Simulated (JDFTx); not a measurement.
**Energy of AgAu along an even scaling of the cell**

System: AgAu (Fm-3m, 2 atoms in the cell).
Method: Kohn-Sham DFT of a periodic cell, PBE, PseudoDojo-SR-PBE-0.5-standard, no spin polarisation (JDFTx 1.7.0 (patched build)).

The 7 runs differ only in the geometry, by an even scaling of the cell at fixed fractional positions. The structure was made by swapping elements on the sites of another compound; it need not be a known phase.

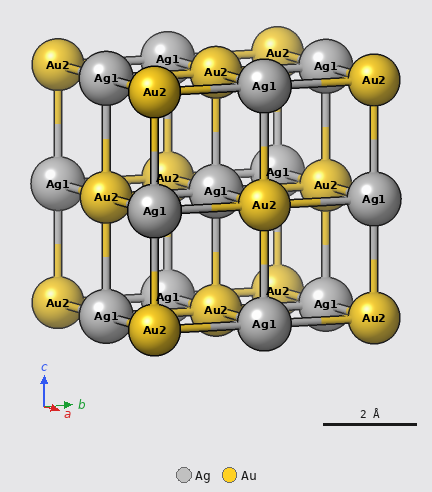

Figure 1. The structure of run 4 (ball-and-stick view of the cell 4 times as large as that of the calculation, set on its symmetry axes, seen slightly off an axis; atoms are numbered from 1 in the order of the input).

**Input of run 4**
```
lattice \
    0.0000000000     4.8826311428     4.8826311428 \
    4.8826311428     0.0000000000     4.8826311428 \
    4.8826311428     4.8826311428     0.0000000000
coords-type Lattice
ion Ag     0.5000000000     0.5000000000     0.5000000000 1
ion Au     0.0000000000     0.0000000000     0.0000000000 1

ion-species pseudo/Ag.upf
ion-species pseudo/Au.upf
elec-cutoff 41 328
elec-ex-corr gga-PBE
kpoint-folding 9 9 9
elec-smearing Fermi 0.0018374661
elec-n-bands 26
electronic-SCF nIterations 100 energyDiffThreshold 1e-09
electronic-minimize nIterations 30 energyDiffThreshold 1e-7
forces-output-coords Cartesian

dump-name run.$VAR
dump End Ecomponents EigStats BandEigs Kpoints Forces Stress
```

Command:
```bash
jdftx -c 1 -i AgAu.in -o AgAu.out
```

Lattice vectors (Å) and fractional positions of run 4:
```
   0.000000    2.583777    2.583777
   2.583777    0.000000    2.583777
   2.583777    2.583777    0.000000
Ag  0.500000  0.500000  0.500000
Au  0.000000  0.000000  0.000000
```

Run 3 differs from it as follows:
```diff
-    0.0000000000     4.8826311428     4.8826311428 \
-    4.8826311428     0.0000000000     4.8826311428 \
-    4.8826311428     4.8826311428     0.0000000000
+    0.0000000000     4.8498608189     4.8498608189 \
+    4.8498608189     0.0000000000     4.8498608189 \
+    4.8498608189     4.8498608189     0.0000000000
```

**Results, with one run withheld**

| run | volume per atom (Å³) | free energy per atom, from the lowest run given (meV) | pressure (GPa) |
| --- | --- | --- | --- |
| 1 | 16.214 | 357.03 | 42.58 |
| 2 | 16.559 | 271.56 | 36.71 |
| 3 | 16.904 | ? | ? |
| 4 | 17.249 | 135.22 | 26.78 |
| 5 | 17.594 | 81.94 | 22.60 |
| 6 | 17.939 | 37.16 | 18.86 |
| 7 | 18.284 | 0.00 | 15.53 |

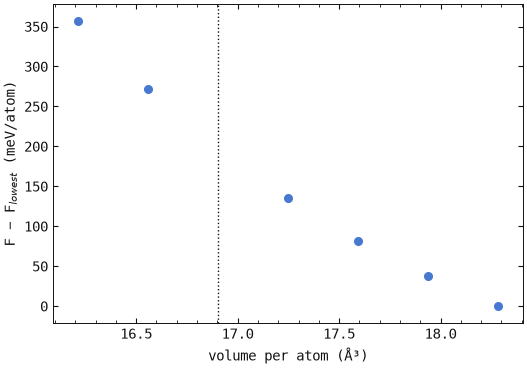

Figure 2. Free energy per atom of the runs given; the dotted line marks run 3.

Estimate the energy of run 3 from the others.

A cubic polynomial in V^(−2/3) (the Birch–Murnaghan form), fitted to the 6 runs given, misses them by at most 0.01 meV per atom. With x = V^(−2/3) − 0.14961 Å⁻², it reads F = 129.96 + 28631 x + 9.4914e+05 x² + 4.4668e+06 x³ (meV per atom). At run 3 it gives 198.05 meV per atom, and the run itself gives 198.05. The slope of the fit gives a pressure −dF/dV of 31.56 GPa there, and the run prints 31.46 GPa. The two needn't agree exactly: the fit is approximate, and the printed stress carries an error of its own. The fit has no minimum inside this range.

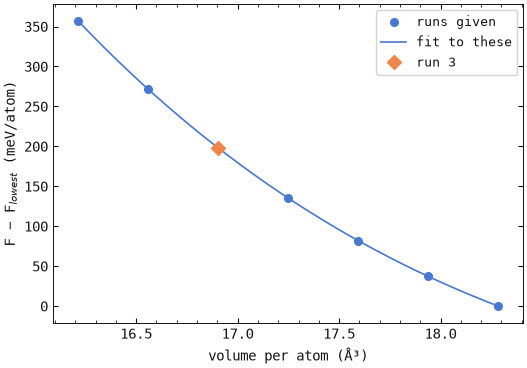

Figure 3. The fit and the withheld run.

**Some lines of the output (run 3)**
```
[...]
unit cell volume = 228.149
     Etot =     -285.2657676002731932
        F =     -285.2658794636308812
	HOMO-LUMO gap: +0.019548
	Optical gap  : +0.049129 at state 21 ( [ +0.000000 +0.333333 -0.444444 ] spin 0 )
```

Notes: Spin–orbit coupling is left out, which matters for Au.

Timing: 7 timed runs behind this (PBE equation of state; inputs of 2 atoms) took 93 s to 2.9 min of wall time each (median 95 s), on one thread of Arm Neoverse V1. The hosts were shared with other jobs, which can slow a run.
